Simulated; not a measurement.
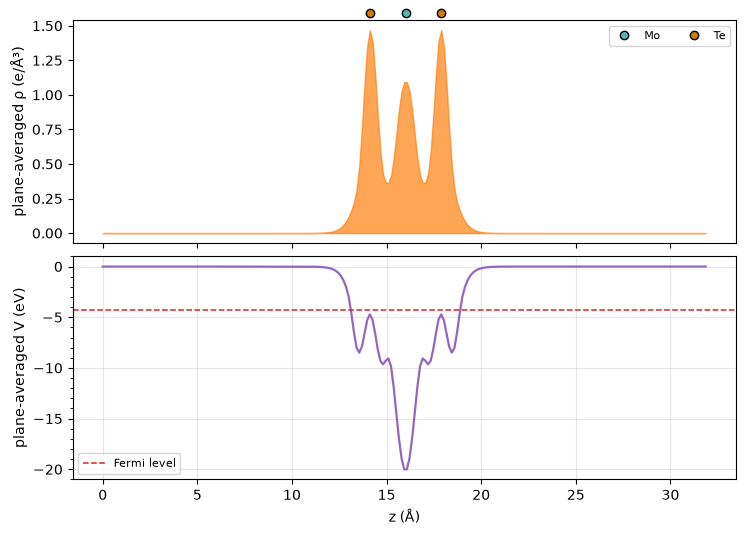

The picture shows: Te2Mo (slab). Plane average of the electrostatic potential (local pseudopotential plus Hartree) felt by an electron and of the valence charge density (pseudo) across the slab. Circles mark the heights of the atoms.

Computed without spin polarisation.

Method: DFT r2SCAN, scalar-relativistic, plane waves, PAW.

Core electrons are frozen (PAW), and the valence fields are smoothed inside the atomic spheres.

Input

```
crystal:
  lattice:
    - [3.4448781561, 0.0, 0.0]
    - [-1.7224390781, 2.9833519961, 0.0]
    - [0.0, 0.0, 32.0]
  atoms:
    - { symbol: Mo, position: [0.0, 0.0, 0.5] }
    - { symbol: Te, position: [0.3333333333, 0.6666666667, 0.5586699681] }
    - { symbol: Te, position: [0.6666666667, 0.3333333333, 0.4413300319] }
  periodic: [true, true, false]
basis:
  ecutwfc: 500
kpoints:
  mp_grid: { grid: [12, 12, 1] }
  band_path:
    path:
      - [0, 0, 0]
      - [0.5, 0, 0]
      - [0.3333333333333, 0.3333333333333, 0]
      - [0, 0, 0]
    npoints: 8
hamiltonian:
  xc: r2scan
scf:
  occupations: { method: gaussian, width: 0.1 }
output:
  forces: true
  stress: true
  eigenvalues: true
  populations: true
  write_density: true
  write_potential: true
  elf: true
  volumetric_format: npy
```

Command:

```sh
dft run input.yaml --threads 1 --pin off --max-ram 2560MiB --backend cpu --events-out ev --progress --plain --runs-dir out
```

### Read off the work function of this surface.

The potential is flat in the vacuum, 4.26 eV above the Fermi level; this is the work function, the same on both faces.

### How thick is the slab, and how wide the vacuum?

The outermost nuclei are 3.8 Å apart, in 3 atomic planes; the empty part of the cell is 28.2 Å wide.

The r2SCAN single point behind this (3 atoms in its input) took 1.7 min (wall time) on one thread of Intel Xeon at 2.5 GHz (Skylake/Cascade Lake), with a peak memory of 1.3 GiB. The host was shared, so the time is rough. The program was a development build.
